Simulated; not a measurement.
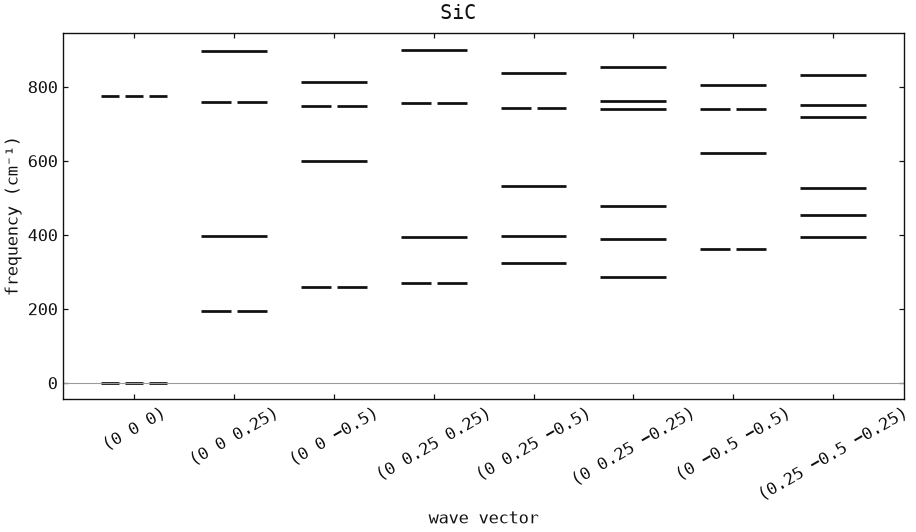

Phonon frequencies at several wave vectors (in fractions of the reciprocal vectors of the given cell) for SiC, space group F-43m (No. 216) (cell built by us, not taken from a database). Imaginary frequencies are drawn as negative.

No frequency is imaginary, so the structure is stable to these displacements at the wave vectors computed. The highest mode among the wave vectors computed lies at 900.2 cm⁻¹, at (0 0.25 0.25) (at the zone centre itself the field of polar modes is left out).

Method: harmonic phonon frequencies at the irreducible points of a q mesh with atoms at rest in the given cell, q in fractions of the reciprocal cell vectors, no long-range term at q = 0, imaginary frequencies are negative, the first points where there are many; plane waves with PAW datasets. Level: PBE, no spin polarisation.

| setting | value |
| --- | --- |
| wave cutoff | 420 eV |
| k mesh | 12×12×12 |
| occupations | fixed |
| pressure | 0 GPa |
| phonon method | linear response |
| q mesh | 4×4×4 |

The given structure:
```xyz
2
Lattice="0.0000 2.1899 2.1899 2.1899 0.0000 2.1899 2.1899 2.1899 0.0000" Properties=species:S:1:pos:R:3 pbc="T T T"
Si    3.2848    3.2848    3.2848
C     0.0000    0.0000    0.0000
```

Input file:
```
crystal:
  lattice:
    - [0.0, 2.1898655825, 2.1898655825]
    - [2.1898655825, 0.0, 2.1898655825]
    - [2.1898655825, 2.1898655825, 0.0]
  atoms:
    - { symbol: Si, position: [0.75, 0.75, 0.75] }
    - { symbol: C, position: [0.0, 0.0, 0.0] }
basis:
  ecutwfc: 420
kpoints:
  mp_grid: { grid: [12, 12, 12] }
hamiltonian:
  xc: pbe
scf:
  occupations: { method: fixed }
output:
  eigenvalues: true
phonons:
  method: dfpt
  dielectric: true
  rigid_motions: translations
  eigenvectors: true
  qmesh: [4, 4, 4]
  temperatures: { t_max: 1000, t_step: 100 }
  qpath:
    path:
      - [[0.0, 0.0, 0.0], [-0.5, -0.5, 0.0], [-0.375, -0.375, 0.25]]
      - [[-0.375, 0.0, 0.375], [0.0, 0.0, 0.0], [0.0, 0.0, 0.5], [-0.5, -0.25, 0.25], [-0.5, -0.5, 0.0]]
    npoints: 8
```

Run as:
```bash
dft run input.yaml --threads 1 --pin off --max-ram 2560MiB --backend cpu --events-out ev --progress --plain --runs-dir out
```

Timing: the PBE phonon run behind this took 6.5 min on one thread of Arm Neoverse N1, with a peak memory of 0.94 GiB. The host was shared, so the time is rough. The program was a development build.
